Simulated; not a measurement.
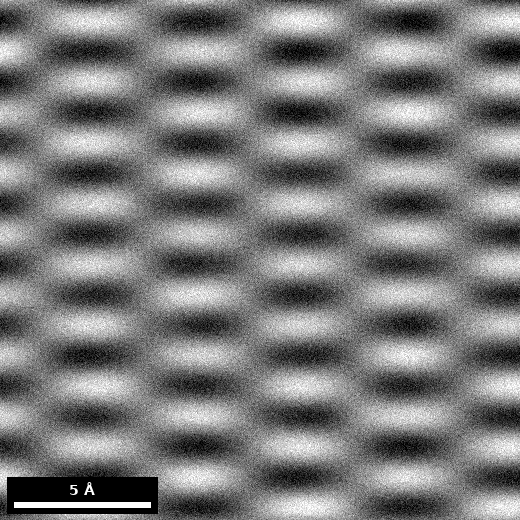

HRTEM-like image of Si (P6/mmm, No. 191) along [101]. Simulated in the weak-phase-object approximation with neutral-atom potentials: 300 kV, Cs = 1.20 mm, defocus −583 Å (negative is underfocus), defocus spread 20 Å, aperture 0.49 1/Å. Shot noise and the speckle of an amorphous layer were added. Structure used: the end point of a relaxation with DFT, LDA (PW92), plane waves (420 eV) with PAW, scalar-relativistic; the starting structure was generated, so it need not be a known form of this composition.

**Do the atom columns appear dark or bright, and why?**

Dark. With positive Cs and underfocus sin χ is negative over the pass band, so the strongest columns (Si) come out darker than the background.

**What point resolution do these settings give, and which lattice spacings pass?**

About 2.0 Å (0.66 |Cs|^(1/4) λ^(3/4) with λ = 0.0197 Å). The spacings that carry visible contrast are {101} at 2.11 Å. Columns 1.28 Å apart are closer than that and merge.

The run behind this (3 atoms in its input) needed 8.9 s of wall time on 2 threads (processor not recorded). The program was a development build.
